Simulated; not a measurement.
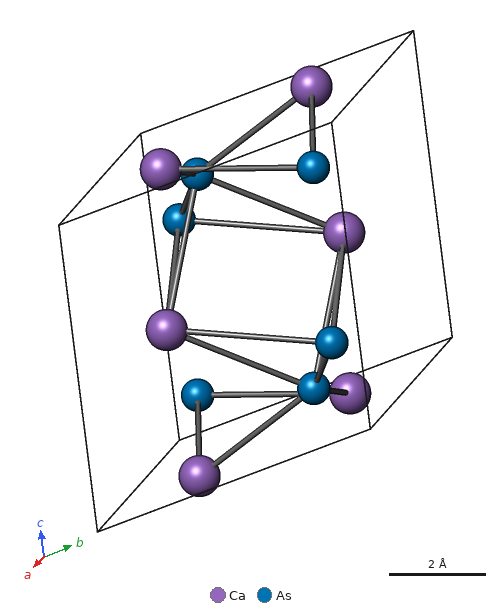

The figure gives a ball-and-stick picture of the atoms, viewed slightly off an axis. The edges of the simulation cell are marked.

```xyz
10
Lattice="-4.6506 0.0000 4.4016 4.6506 0.0000 4.4016 0.0000 6.9951 4.4016" Properties=species:S:1:pos:R:3 pbc="T T T"
Ca   -2.3253    3.4975    6.6024
Ca    2.3253    3.4975    6.6024
As    0.0000    0.9961    1.7237
As    0.0000    5.9990    6.1253
As    0.0000    5.9990   11.4811
As    0.0000    0.9961    7.0795
As    0.0000    2.0076    8.8032
As    0.0000    4.9875    4.4016
Ca   -1.9744    0.0000    4.4016
Ca    1.9744    0.0000    4.4016
```

Level of theory and settings: DFT, PAW plane waves, PBE, an energy cutoff of 420 eV, Brillouin-zone sampling on a 6×6×6 mesh, Fermi-Dirac smearing of 0.023 eV, no spin polarisation. The pressure of the cell is 19 GPa.

What charge does Bader's analysis assign to each element?

Answer. Ca +1.17 to +1.23 e; As -0.80 e.

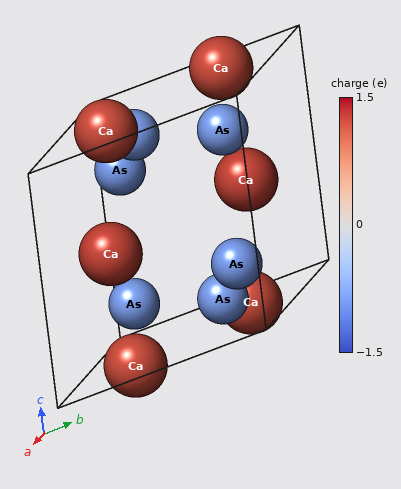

The atoms coloured by those charges.

The picture shows a generated cell, made by putting these elements into a known structure type (the compound may or may not exist in this form); the geometry isn't optimised. The program was used for an electronic-structure calculation on it.

At this level of theory the cell isn't at rest (compressed, at 19 GPa and force components up to 10.3 eV/Å), so its distances can differ from those at equilibrium, the more so the softer the solid.

Run time: the run behind this (10 atoms in its input) took 4.1 min of wall time on one thread (processor not recorded). The program was a development build.
